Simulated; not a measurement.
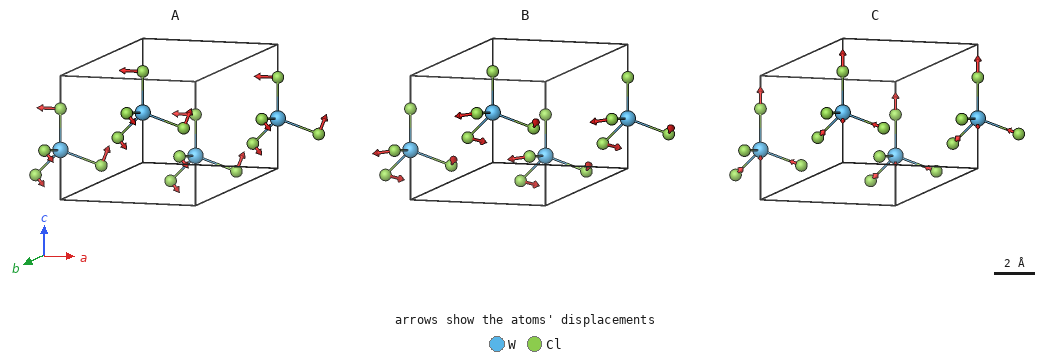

Modes of a crystal of WCl₄ (a generated structure), space group P31m (No. 157), at the zone centre (one member of each degenerate set). The red arrows give the relative displacements of the atoms. A ball-and-stick model of the cell of the calculation, seen from a free direction.

Theory: DFT PBE, scalar-relativistic, plane waves, PAW.

The frequencies depend somewhat on the k-mesh and the smearing.

**Give the symmetry species and the selection rules of each.**

A is E, infrared- and Raman-active by symmetry (7i cm⁻¹). B is A₂, silent by symmetry (neither infrared- nor Raman-active) (15 cm⁻¹). C is A₁, infrared- and Raman-active by symmetry (398 cm⁻¹). In a metal the free carriers screen the infrared response.

Cost: the PBE phonon run behind this took 3.7 min (wall time) on one thread of Intel Xeon 6975P-C (Granite Rapids), with a peak memory of 1.7 GiB. The host was shared, so the time is rough. The program was a development build.
